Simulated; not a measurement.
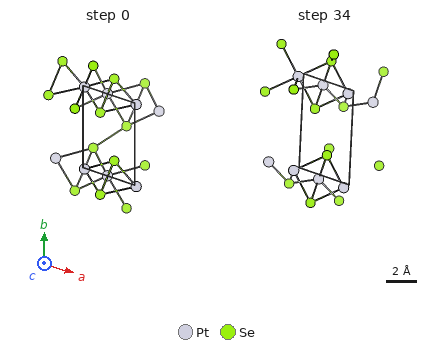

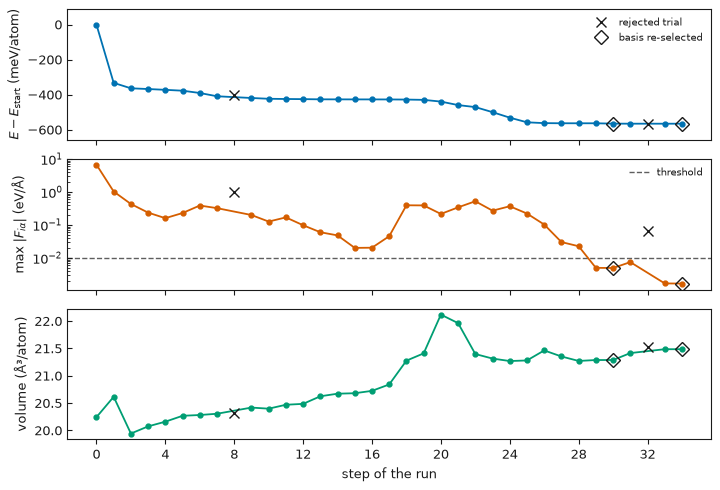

First and last geometry of a relaxation of solid PtSe₂ (built on the 3R (MoS2) bulk type), with the history of the run. A ball-and-stick model of the cell of the calculation, reduced to other axes, seen along the c axis. Lengths and directions refer to the drawn axes.

Case: shaken.

Method: DFT, PBEsol, plane waves, PAW. Settings: plane-wave cutoff 420 eV; k-point mesh 6 × 4 × 6; occupations fermi dirac; smearing width 0.05 eV; no spin polarisation; cell and atoms relaxed; force threshold 0.01 eV/Å; at most 120 steps.

> What do the curves and the structures tell?

It converged. Over 30 accepted moves (34 points after the start) the energy falls by 565 meV per atom. Largest force component: 6.8 eV/Å at the start, 0.0017 eV/Å at the end. The pressure goes from 14.04 to 0.01 GPa. The line search rejected the trial steps at points 8, 32 of the run, counted from 0. At 2 points the geometry stayed and the basis and grid were re-selected for the new cell (energy shift of 2.0 meV per atom at most each time). The atom that moves furthest relative to the cell is a Se atom (1.33 Å roughly along +a). Largest moves by element: Se 1.33 Å, Pt 0.57 Å. Cell: a 3.686 → 3.567 Å (−3.2 %), b 5.662 → 6.450 Å (+13.9 %), c 6.280 → 5.925 Å (−5.6 %), α 101.9° → 99.8°, β 90.3° → 90.0°, γ 108.2° → 106.0°. Volume +6.1 %. Some distances before and after: Se–Se 3.036 → 4.862 Å, Se–Se 4.726 → 3.317 Å, Pt–Se 2.927 → 4.313 Å, Pt–Se 2.705 → 3.872 Å. New near contacts form, among them: Se–Se (3.38 → 2.41 Å). Bond angles that change, for instance: Se–Pt–Se 128.7° → 95.7°, Pt–Se–Pt 94.0° → 61.2°, Se–Pt–Se 145.4° → 175.9°. The space group (tolerance 0.01 Å) goes from P1 (No. 1) to Cm (No. 8).

```
step  E − E(0), meV/atom  largest force component, eV/Å  pressure, GPa  volume, Å³/atom                      note
   0                0.00                         6.8169          14.04           20.243                          
   1             -332.37                         1.0426          -1.05           20.616                          
   2             -363.37                         0.4365           0.92           19.944                          
   3             -367.52                         0.2387           0.53           20.075                          
   4             -372.07                         0.1619           0.03           20.161                          
   5             -377.06                         0.2320          -0.28           20.269                          
   6             -390.16                         0.3917          -0.38           20.283                          
   7             -408.80                         0.3263          -0.70           20.306                          
   8             -402.04                         1.0106           0.32           20.320                  rejected
   9             -418.67                         0.2019          -0.31           20.419                          
  10             -423.13                         0.1277           0.25           20.399                          
  11             -424.42                         0.1710           0.03           20.471                          
  13             -426.30                         0.0606           0.10           20.626                          
  14             -426.50                         0.0486          -0.06           20.673                          
  15             -426.69                         0.0203           0.08           20.681                          
  16             -426.78                         0.0206           0.04           20.725                          
  18             -427.66                         0.3985           0.30           21.277                          
  19             -429.32                         0.3948           0.15           21.410                          
  20             -439.16                         0.2176          -0.75           22.119                          
  21             -459.14                         0.3448          -0.36           21.963                          
  23             -499.53                         0.2734           0.48           21.315                          
  24             -530.86                         0.3726           0.72           21.270                          
  25             -557.37                         0.2237           0.34           21.281                          
  26             -562.03                         0.1038          -0.38           21.464                          
  28             -562.95                         0.0228           0.05           21.272                          
  29             -562.96                         0.0050           0.00           21.289                          
  30             -564.93                         0.0050           0.18           21.289  same geometry, new basis
  31             -565.27                         0.0075           0.07           21.416                          
  33             -565.33                         0.0017           0.01           21.487                          
  34             -565.36                         0.0017           0.01           21.487  same geometry, new basis
```

Cost: the PBEsol relaxation behind this (6 atoms in its input) took 13 min on 2 threads of Arm Neoverse V2, with a peak memory of 0.67 GiB. The command was `dft run input.yaml --threads 2 --pin off --max-ram 2211MiB --backend cpu --events-out ev --progress --plain --runs-dir out`. The host was shared, and the program was a development build.
